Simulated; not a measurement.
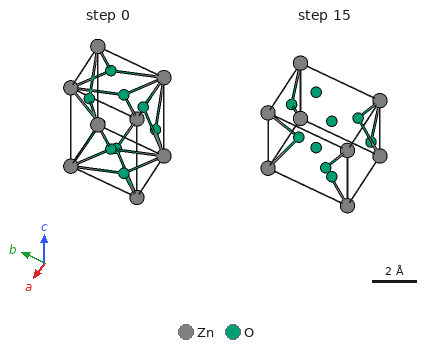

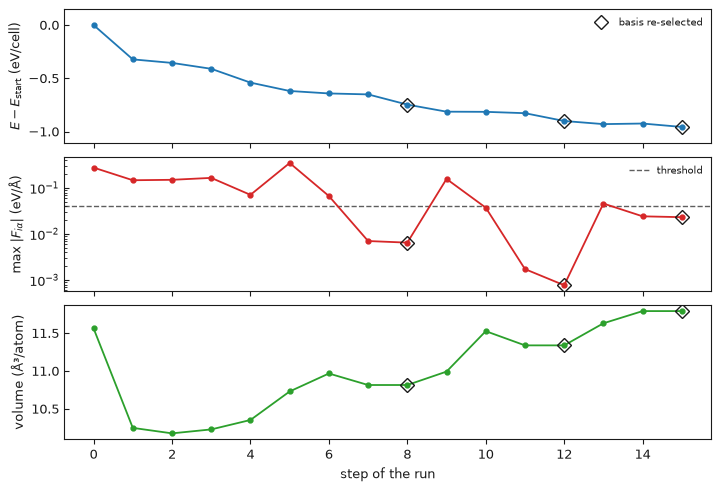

First and last geometry of a relaxation of crystalline ZnO$_{5}$ (a generated structure, set up in P-62m) (coarse preliminary run), with the history of the run. The picture is a ball-and-stick view of the cell of the calculation, seen from a free direction.

All numbers below come from an electronic-structure code, DFT PBE, scalar-relativistic, plane waves, PAW. Settings: plane-wave cutoff 420 eV; k-point mesh 6 × 6 × 4; occupations gaussian; smearing width 0.1 eV; collinear spin; cell and atoms relaxed; force threshold 0.04 eV/Å; at most 70 steps.

What do the curves and the structures tell?

It converged. The largest moves relative to the cell, 0.20 Å, are those of O atoms. Zn stays in place. The volume changes by +2.0 %, with a = b 4.437 → 5.332 Å (+20.2 %), c 4.069 → 2.874 Å (−29.4 %). Some distances before and after: O–Zn 2.562 → 3.078 Å, O–Zn 2.463 → 2.053 Å. The space group stays P-62m (No. 189). The energy falls by 0.956 eV per cell of the calculation in 12 accepted moves (15 points after the start). Largest force component: 0.28 eV/Å at the start, 0.023 eV/Å at the end. Pressure: −9.33 GPa at the start and 0.09 GPa at the end. The SCF was repeated 3 times at an unchanged geometry on a basis and grid sized afresh for the cell, which shifted the energy by 95.8 meV per cell of the calculation at most.

Limits of the set-up: the k-point mesh may be coarse for a cell with partly filled bands; without a dispersion correction the spacing of layers or molecules that only dispersion holds together is unreliable.

Cost: the PBE cell relaxation behind this (6 atoms in its input) took 5.7 min on one thread of Arm Neoverse N1, with a peak memory of 0.39 GiB. Command: `dft run input.yaml --threads 1 --pin off --max-ram 2560MiB --backend cpu --events-out ev --progress --plain --runs-dir out`. The host was shared with other jobs. The program was a development build.
